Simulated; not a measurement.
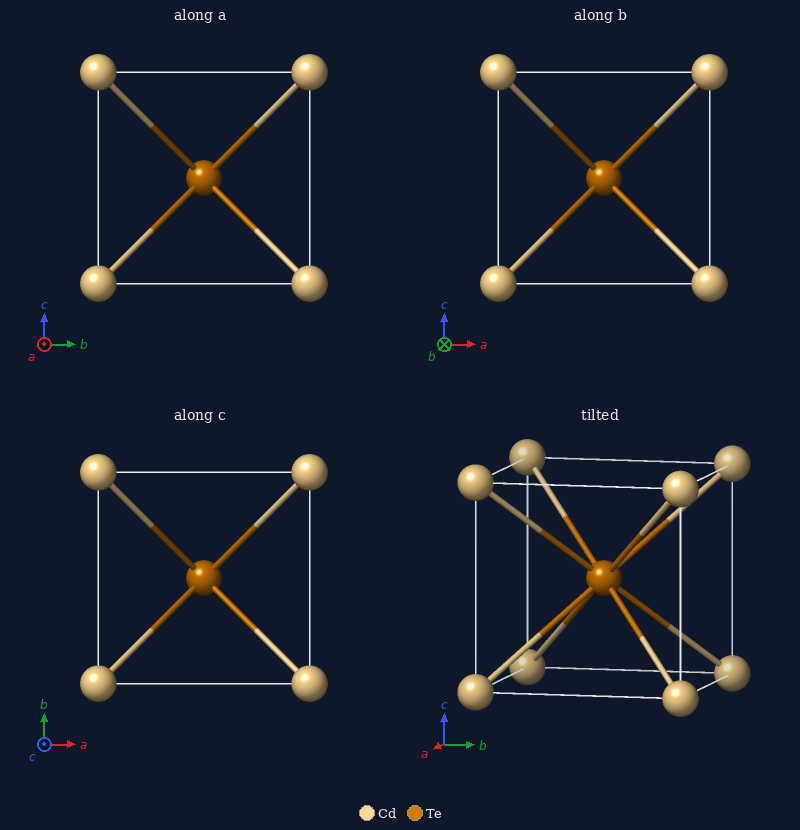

The image is a ball-and-stick drawing of a crystal, viewed along the a axis, along the b axis, along the c axis and slightly off an axis. Atoms at the boundary of the conventional unit cell (the box) are drawn once for each face, edge or corner they touch.

Lattice parameters: a = 3.8313 Å, b = 3.8313 Å, c = 3.8313 Å, α = 90.000°, β = 90.000°, γ = 90.000°.

Express the structure as a CIF with its space group and independent sites.

Answer.
```cif
data_structure
_symmetry_space_group_name_H-M 'P m -3 m'
_symmetry_Int_Tables_number 221
_cell_length_a 3.8313
_cell_length_b 3.8313
_cell_length_c 3.8313
_cell_angle_alpha 90.000
_cell_angle_beta 90.000
_cell_angle_gamma 90.000
_cell_volume 56.24
loop_
_atom_site_label
_atom_site_type_symbol
_atom_site_symmetry_multiplicity
_atom_site_Wyckoff_symbol
_atom_site_fract_x
_atom_site_fract_y
_atom_site_fract_z
_atom_site_occupancy
Cd1 Cd 1 a 0.0000 0.0000 0.0000 1
Te1 Te 1 b 0.5000 0.5000 0.5000 1
```

The structure was taken from a structure type filled with these elements by a generator (whether the compound takes this form wasn't checked). Earlier steps of the study may have refined or changed the cell and positions. It was run through an electronic-structure code as a DFT input.

The PBE+D3(BJ) single point behind this (2 atoms in its input) needed 4.9 s on one thread of Intel Xeon at 2.5 GHz (Skylake/Cascade Lake), with a peak memory of 0.31 GiB. Command: `dft run input.yaml --threads 1 --pin off --max-ram 2560MiB --backend cpu --events-out ev --progress --plain --runs-dir out`. The host was shared, and the program was a development build.
